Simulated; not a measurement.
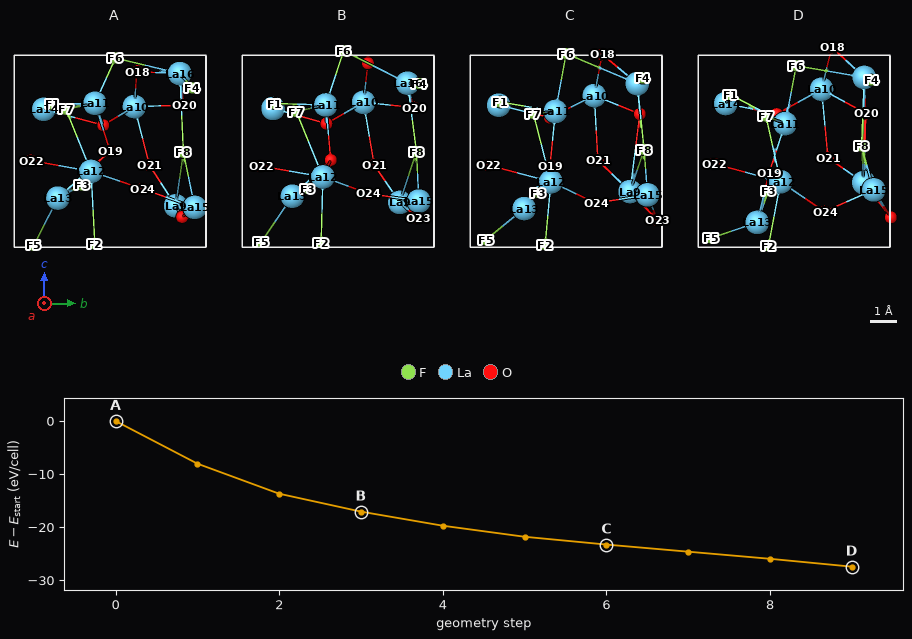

Frames of a relaxation of an amorphous cell of composition LaOF (coarse preliminary run), marked on the history of the run. A ball-and-stick model of the cell of the calculation (origin shifted), seen along the a axis.

Method: DFT PBEsol, scalar-relativistic, plane waves, PAW. Settings: plane-wave cutoff 420 eV; k-point mesh 1 × 1 × 1; occupations gaussian; smearing width 0.1 eV; no spin polarisation; atoms relaxed in a fixed cell; force threshold 0.3 eV/Å; at most 10 steps.

What happens along the run?

The relaxation stopped without meeting its thresholds, so the last structure isn't shown to be converged. It used up its limit of 10 steps. After 9 geometry steps the energy has fallen by 27.418 eV per cell of the calculation. Largest force component: 11 eV/Å at the start, 1.1 eV/Å at the end. The largest move is that of an O atom, 1.40 Å along [1 −2 −2]. Largest moves by element: O 1.40 Å, La 1.27 Å, F 0.68 Å. The cell stays as it was. Near-neighbour distances that change, for instance: F–La 3.098 → 4.541 Å, La–O 3.892 → 2.669 Å, F–La 3.852 → 2.673 Å, La–La 2.884 → 4.008 Å. New near contacts form: F–La (3.85 → 2.67 Å), La–O (3.89 → 2.67 Å). Near contacts open: F–La (3.10 → 4.54 Å). Among the angles between lasting bonds that change: O–La–O 152.7° → 90.9°, La–O–La 159.1° → 108.1°, La–O–La 70.0° → 120.1°. Cost: 11 s on 8 threads of Arm Neoverse V2, with other jobs on the host, peak memory 0.54 GiB. From step 0 to 3: an O atom moves most (0.50 Å), energy −17.053 eV per cell of the calculation. From step 3 to 6: La and O atoms move most (0.51 Å), energy −6.202 eV per cell of the calculation. From step 6 to 9: a La atom moves most (0.59 Å), energy −4.163 eV per cell of the calculation.

```json
{"step": "0", "E − E(0), meV/atom": "0.00", "largest force component, eV/Å": "10.5050"}
{"step": "1", "E − E(0), meV/atom": "-334.19", "largest force component, eV/Å": "5.3137"}
{"step": "2", "E − E(0), meV/atom": "-570.09", "largest force component, eV/Å": "2.7855"}
{"step": "3", "E − E(0), meV/atom": "-710.55", "largest force component, eV/Å": "2.3264"}
{"step": "4", "E − E(0), meV/atom": "-821.11", "largest force component, eV/Å": "1.7098"}
{"step": "5", "E − E(0), meV/atom": "-907.76", "largest force component, eV/Å": "1.2467"}
{"step": "6", "E − E(0), meV/atom": "-968.97", "largest force component, eV/Å": "1.1864"}
{"step": "7", "E − E(0), meV/atom": "-1024.84", "largest force component, eV/Å": "1.0861"}
{"step": "8", "E − E(0), meV/atom": "-1080.61", "largest force component, eV/Å": "1.2285"}
{"step": "9", "E − E(0), meV/atom": "-1142.41", "largest force component, eV/Å": "1.0800"}
```

Limits of the set-up: the periodic images lie only 7.4 Å apart, so the values are limited by the cell's size.
